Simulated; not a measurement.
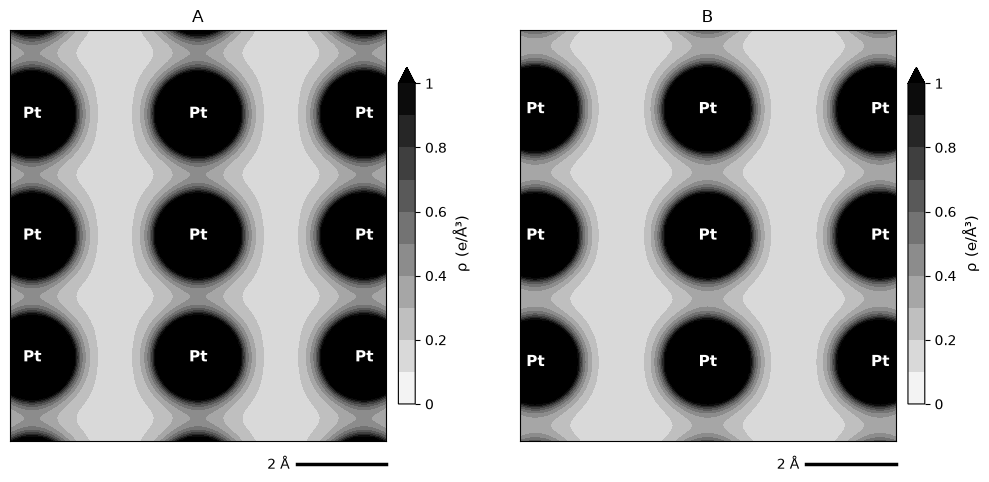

Pt. The valence pseudo-density of two cells that differ in size, on the (11̄0) plane of each (indices in the axes of the calculation cell), at one length scale and on one colour scale; one has 16.7 and the other 18.7 Å³ an atom.

Method: DFT, PBE, plane waves (420 eV) with PAW, scalar-relativistic.

Question: Which is the denser cell? Describe the effect of the change.

Answer: Panel A is the smaller cell, by 11 % in volume. From the larger cell to the smaller, one Pt–Pt contact goes from 2.84 to 2.73 Å, and the density at its midpoint from 0.34 to 0.41 e/Å³.

Of two timed runs behind this (inputs of 2 atoms), the shorter took 67 s of wall time and the longer 93 s, on 2 threads of Arm Neoverse V1. The hosts were shared, so the times are rough. The program was a development build.
